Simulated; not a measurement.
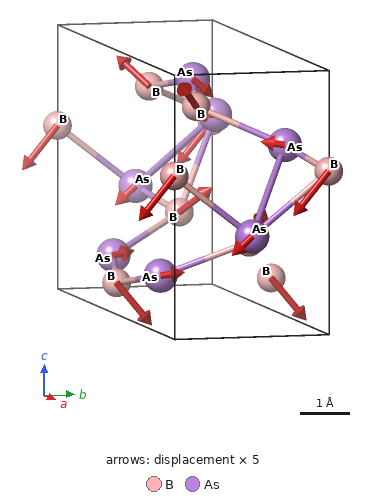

A relaxation of crystalline BAs (a generated structure, set up in Pmn2_1) (coarse preliminary run). The starting structure is drawn; red arrows show the displacements (the part carried along by the change of the cell is left out), magnified 5 times.

Style: ball-and-stick. Shown: the cell of the calculation, slightly off an axis.

Computed with DFT PBE, scalar-relativistic, plane waves, PAW. (plane-wave cutoff 420 eV; k-point mesh 2 × 6 × 4; occupations gaussian; smearing width 0.1 eV; no spin polarisation; cell and atoms relaxed; force threshold 0.04 eV/Å; at most 70 steps)

**Which element moves most?**

Boron: up to 0.24 Å, against 0.12 Å for arsenic.

**Describe the change and its energy.**

The largest moves relative to the cell, 0.24 Å, are those of B atoms. By element the largest moves are B 0.24 Å, As 0.12 Å. Cell: a 9.252 → 9.673 Å (+4.6 %), b 3.278 → 3.343 Å (+2.0 %), c 5.448 → 5.956 Å (+9.3 %). Volume +16.6 %. Some distances before and after: As–B 1.942 → 2.179 Å, As–As 2.752 → 2.983 Å, As–B 1.942 → 2.091 Å, As–B 2.103 → 2.190 Å. Among the angles between lasting bonds that change: As–B–As 93.0° → 103.3°, As–B–As 108.3° → 99.4°, B–As–B 93.0° → 101.0°. The space group stays Pmn2_1 (No. 31). The energy falls by 204 meV per atom in 4 accepted moves (7 points after the start). The largest force component goes from 1.7 to 0.0053 eV/Å. The pressure goes from 19.58 to 0.21 GPa. The line search rejected the trial steps at points 3, 5 of the run, counted from 0. The SCF was repeated once at an unchanged geometry on a basis and grid sized afresh for the cell, which shifted the energy by 3.0 meV per atom at most.

The PBE cell relaxation behind this (12 atoms in its input) took 2.8 min on one thread of Intel Xeon Platinum 8488C (Sapphire Rapids), with a peak memory of 0.6 GiB. The command was `dft run input.yaml --threads 1 --pin off --max-ram 2560MiB --backend cpu --events-out ev --progress --plain --runs-dir out`. The host was shared, so the time is rough. The program was a development build.
